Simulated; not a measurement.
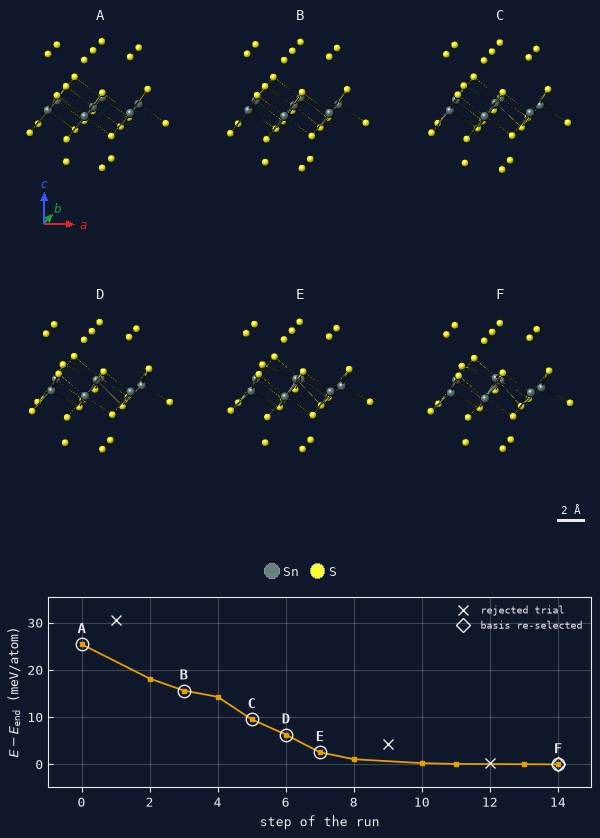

Frames of a relaxation of solid Sn8S15 (a generated structure, set up in P1) (coarse preliminary run), marked on the history of the run. A ball-and-stick model of the atoms within 5.8 Å of the atom that moves most (axes of the larger cell on standard axes (2 times the calculation's cell) (origin shifted)), seen slightly off an axis.

Case: 1 of 16 S atoms taken out at random.

Computed with an electronic-structure code, DFT PBE+D3(BJ), scalar-relativistic, plane waves, PAW. (plane-wave cutoff 420 eV; k-point mesh 2 × 2 × 1; occupations gaussian; smearing width 0.1 eV; mesh shifted by (0.5, 0.5, 0); no spin polarisation; cell and atoms relaxed; force threshold 0.04 eV/Å; at most 50 steps)

What happens along the run?

After 10 accepted moves (14 points after the start) the energy has fallen by 25.5 meV per atom. Largest force component: 0.58 eV/Å at the start, 0.018 eV/Å at the end. Pressure: 0.06 GPa at the start and 0.01 GPa at the end. The line search rejected the trial steps at points 1, 9, 12 of the run, counted from 0. At 1 point the geometry stayed and the basis and grid were re-selected for the new cell (energy shift of less than 0.05 meV per atom at most each time). The atom that moves furthest relative to the cell is a Sn atom (0.73 Å roughly along [1 2 3]). By element the largest moves are Sn 0.73 Å, S 0.49 Å. The drawn cell changes at constant volume: a 12.708 → 12.852 Å (+1.1 %), b 7.337 → 7.259 Å (−1.1 %), c 11.653 → 11.656 Å (0.0 %), α 90.0° → 90.9°, β 90.0° → 90.5°, γ 90.0° → 92.2°. Some distances before and after: S–Sn 2.583 → 2.896 Å, S–Sn 2.606 → 2.897 Å, S–Sn 2.569 → 2.782 Å, S–Sn 2.581 → 2.734 Å. Among the angles between lasting bonds that change: S–Sn–S 179.2° → 151.2°, S–Sn–S 178.3° → 151.2°, S–Sn–S 179.9° → 157.5°. The space group (tolerance 0.01 Å) goes from P1 (No. 1) to Cm (No. 8). Energy changes below include the shifts from bases selected anew. From step 0 to 3: a Sn atom moves most (0.18 Å), volume −0.8 %, energy −9.8 meV per atom. From step 3 to 5: a Sn atom moves most (0.25 Å), volume +0.7 %, energy −6.1 meV per atom. From step 5 to 6: a Sn atom moves most (0.19 Å), volume +0.8 %, energy −3.2 meV per atom. From step 6 to 7: an S atom moves most (0.11 Å), volume +0.2 %, energy −3.7 meV per atom. From step 7 to 14: a Sn atom moves most (0.16 Å), volume −0.9 %, energy −2.6 meV per atom.

```tsv
step	E − E(0), meV/atom	largest force component, eV/Å	pressure, GPa	volume, Å³/atom	note
0	0.00	0.5768	0.06	23.619	
1	5.16	0.6960	0.09	22.860	rejected
2	-7.27	0.2495	-0.22	23.524	
3	-9.81	0.2303	0.11	23.424	
4	-11.14	0.2002	0.00	23.468	
5	-15.92	0.3581	-0.21	23.594	
6	-19.14	0.3916	-0.33	23.779	
7	-22.89	0.2379	-0.35	23.831	
8	-24.38	0.1787	-0.30	23.836	
9	-21.11	0.5174	0.16	23.453	rejected
10	-25.21	0.0970	-0.05	23.665	
11	-25.38	0.0551	0.04	23.592	
12	-25.11	0.1421	0.03	23.607	rejected
13	-25.44	0.0180	0.01	23.618	
14	-25.47	0.0183	0.01	23.618	same geometry, new basis
```

Time and hardware: the PBE+D3(BJ) cell relaxation behind this (23 atoms in its input) took 89 s of wall time on 4 threads of Intel Xeon Platinum 8259CL (Skylake/Cascade Lake), with a peak memory of 1.1 GiB. Command: `dft run input.yaml --threads 4 --pin off --max-ram 9216MiB --backend cpu --events-out ev --progress --plain --runs-dir out`. The host was shared, so the time is rough. The program was a development build.
